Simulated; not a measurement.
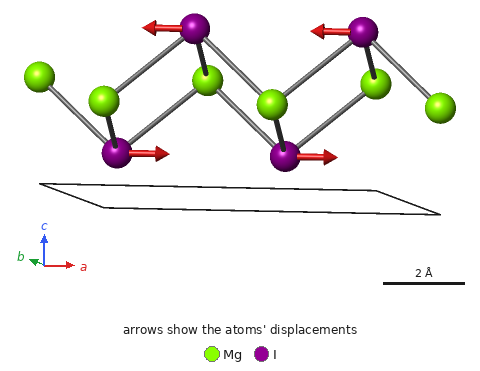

The lowest optical mode of a free-standing layer of MgI2 (a generated structure), space group P-3m1 (No. 164), at the zone centre. Displacements are drawn as red arrows; their common scale and sign are arbitrary. The picture is a ball-and-stick view of the 2 × 1 repeat of the cell, outlined in the plane, without the vacuum, seen slightly off an axis.

Theory: DFT PBE, scalar-relativistic, plane waves, PAW.

Input
```yaml
crystal:
  lattice:
    - [4.2059005804, 0.0, 0.0]
    - [-2.1029502902, 3.6424167484, 0.0]
    - [0.0, 0.0, 30.45257176]
  atoms:
    - { symbol: Mg, position: [0.0, 0.0, 0.2955415415] }
    - { symbol: I, position: [0.3333333333, 0.6666666667, 0.2405967769] }
    - { symbol: I, position: [0.6666666667, 0.3333333333, 0.3504863061] }
  periodic: [true, true, false]
basis:
  ecutwfc: 420
kpoints:
  mp_grid: { grid: [6, 6, 1] }
hamiltonian:
  xc: pbe
scf:
  occupations: { method: fixed }
output:
  eigenvalues: true
phonons:
  method: dfpt
  eigenvectors: true
  qmesh: [3, 3, 1]
  temperatures: { t_max: 1000, t_step: 100 }
  qpath:
    path:
      - [[0.0, 0.0, 0.0], [0.5, 0.0, 0.0], [0.33333333, 0.33333333, 0.0], [0.0, 0.0, 0.0], [0.0, 0.0, 0.5], [0.5, 0.0, 0.5], [0.33333333, 0.33333333, 0.5], [0.0, 0.0, 0.5]]
      - [[0.5, 0.0, 0.5], [0.5, 0.0, 0.0]]
      - [[0.33333333, 0.33333333, 0.5], [0.33333333, 0.33333333, 0.0]]
    npoints: 8
```

Launched with:
```bash
dft run input.yaml --threads 1 --pin off --max-ram 2560MiB --backend cpu --events-out ev --progress --plain --runs-dir out
```

Frequencies are those without the non-analytic (LO–TO) term.

Is this crystal at a minimum with respect to the drawn distortion?

Answer. Yes: this softest mode has a real frequency, and so have all others here. That speaks for this wave vector alone: the rest of the zone isn't judged here. This is the E_g mode (doubly degenerate; one member of the set is drawn) at 59 cm⁻¹, the lowest optical level, Raman-active by symmetry. The Mg atoms stay at rest; all motion is along a of the drawn cell; atoms of one kind move against one another, with no net shift of their sublattice.

The PBE phonon run behind this took 7.6 min (wall time) on one thread of Arm Neoverse V2, with a peak memory of 1.3 GiB. The host was shared, and the program was a development build.
